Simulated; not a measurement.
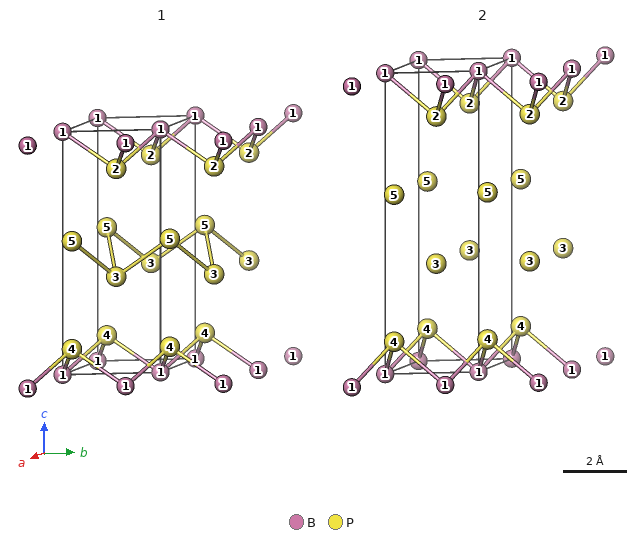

Two geometries of a crystal of BP$_{4}$ (a generated structure, set up in P-3m1) (coarse preliminary run), drawn at one scale. One is the start of a relaxation, the other its converged end. A ball-and-stick model of the cell of the calculation, repeated 2 × 2 × 1 with one cell outlined, seen slightly off an axis.

All numbers below come from DFT PBE, scalar-relativistic, plane waves, PAW. Set-up: plane-wave cutoff 420 eV; k-point mesh 6 × 6 × 2; occupations gaussian; smearing width 0.1 eV; no spin polarisation; cell and atoms relaxed; force threshold 0.04 eV/Å; at most 70 steps.

Which of the two is the end point?

Answer. Structure 1 is the relaxed one. The energy falls by 1.961 eV per cell of the calculation in 10 accepted moves (11 points after the start). The largest force component goes from 1.3 to 0.0088 eV/Å. Pressure: −13.66 GPa at the start and 0.20 GPa at the end. At 1 point the geometry stayed and the basis and grid were re-selected for the new cell (energy shift of 1.5 meV per cell of the calculation at most each time). The largest moves relative to the cell, 0.31 Å, are those of P3 and P5. P5 goes along −c. B stays in place. The volume changes by −11.2 %, with a = b 3.046 → 3.193 Å (+4.8 %), c 9.793 → 7.908 Å (−19.2 %). Near-neighbour distances that change, for instance: P3–P5 2.986 → 2.274 Å, B1–P2 2.195 → 2.150 Å. New near contacts form, among them: P3–P5 (2.99 → 2.27 Å). Bond angles that change, for instance: P2–B1–P4 92.1° → 84.1°, P2–B1–P2 87.9° → 95.9°, B1–P4–B1 87.9° → 95.9°. The space group stays P-3m1 (No. 164). The run took 18 s on 1 thread of Arm Neoverse V2 (shared host), peak memory 0.33 GiB.

Limits of the set-up: without a dispersion correction the spacing of layers or molecules that only dispersion holds together is unreliable.
